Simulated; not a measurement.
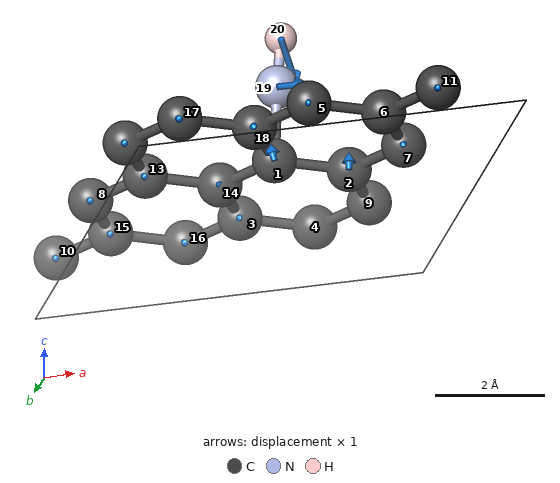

This is a relaxation of a slab of composition HC$_{18}$N. The starting structure is drawn; blue arrows show the displacements, at their true length.

The picture is a ball-and-stick view of the cell of the calculation, outlined in the plane, without the vacuum (origin shifted), seen from a free direction.

It is NH on graphene monolayer, set down by a guess. The run was meant to prepare an end point of a later path (molecule hop) calculation, from a guessed geometry; whether the relaxed structure still is that end point isn't judged here.

The calculation used DFT PBE, scalar-relativistic, plane waves, PAW. (plane-wave cutoff 420 eV; k-point mesh 2 × 2 × 1; occupations gaussian; smearing width 0.05 eV; no spin polarisation; atoms relaxed in a fixed cell; force threshold 0.03 eV/Å; at most 60 steps)

Q: What did the optimiser do to the structure, and how much energy did it gain?

A: After 14 geometry steps the energy has fallen by 3.393 eV per cell of the calculation. The largest force component goes from 2.9 to 0.011 eV/Å. The H atom moves most relative to the structure's centre: 1.13 Å at 64° to the normal (−c side). By element the largest moves are H 1.13 Å, N 0.63 Å, C 0.36 Å. The cell doesn't change. Some distances before and after: C–N 2.041 → 1.493 Å, C–N 2.032 → 2.464 Å, C–C 1.424 → 1.517 Å, C–C 1.424 → 1.465 Å. New near contacts form: C–N (2.04 → 1.49 Å). Among the angles between lasting bonds that change: C–N–H 173.5° → 107.6°, C–C–N 88.8° → 59.5°, C–C–N 88.4° → 112.6°.

Limits of the set-up: the periodic images lie only 7.4 Å apart, so the values are limited by the cell's size.

Timing: the PBE relaxation behind this (20 atoms in its input) took 54 s of wall time on one thread of Intel Xeon Platinum 8488C (Sapphire Rapids), with a peak memory of 0.71 GiB. Command: `dft run input.yaml --threads 1 --pin off --max-ram 3072MiB --backend cpu --events-out ev --progress --plain --runs-dir out`. The host was shared with other jobs. The program was a development build.
